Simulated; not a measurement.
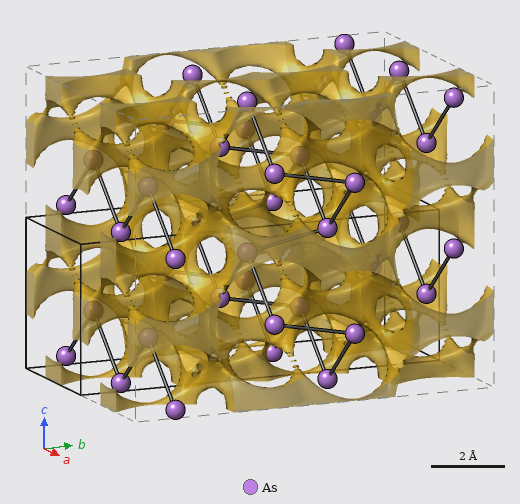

The yellow surface encloses the points that the centre of a probe sphere of radius 0.55 Å can occupy in As (Cmce), computed on a grid of about 0.16 Å (2×1×2 cells shown, view slightly off an axis; pale faces close the region where the box cuts it).

The atoms' radii are touching radii (half the shortest distance): As 1.24 Å.

Source of the atomic positions: the input geometry of an electronic-structure calculation (not necessarily at equilibrium).

```cif
data_structure
_symmetry_space_group_name_H-M 'Cmce'
_symmetry_Int_Tables_number 64
_cell_length_a 3.7291
_cell_length_b 10.8757
_cell_length_c 4.2862
_cell_angle_alpha 90.000
_cell_angle_beta 90.000
_cell_angle_gamma 90.000
_cell_volume 173.83
loop_
_atom_site_label
_atom_site_type_symbol
_atom_site_symmetry_multiplicity
_atom_site_Wyckoff_symbol
_atom_site_fract_x
_atom_site_fract_y
_atom_site_fract_z
_atom_site_occupancy
As1 As 8 f 0.00000 0.88808 0.94439 1
```

Is the space open to the probe made of pockets or channels?

Answer. Where they connect, they form a three-dimensional network.

What share of the cell can the probe's centre reach?

Answer. About 12 % of the volume (20 Å³ of 173.8 Å³).

Give the largest included and the largest free sphere.

Answer. The largest sphere that fits anywhere has a diameter of 2.00 Å; the largest that can travel through the crystal, about 1.6 Å.

How does the connectivity change as the probe shrinks?

Answer. Below a radius of about 0.78 Å the space forms one-dimensional channels along [100]. Below a radius of about 0.73 Å the space forms a two-dimensional network in layers parallel to (010). Below a radius of about 0.69 Å the space forms a three-dimensional network. These are grid estimates, good to about 0.05 Å.

The run behind this (4 atoms in its input) took 34 s on 2 threads (processor not recorded). The program was a development build.
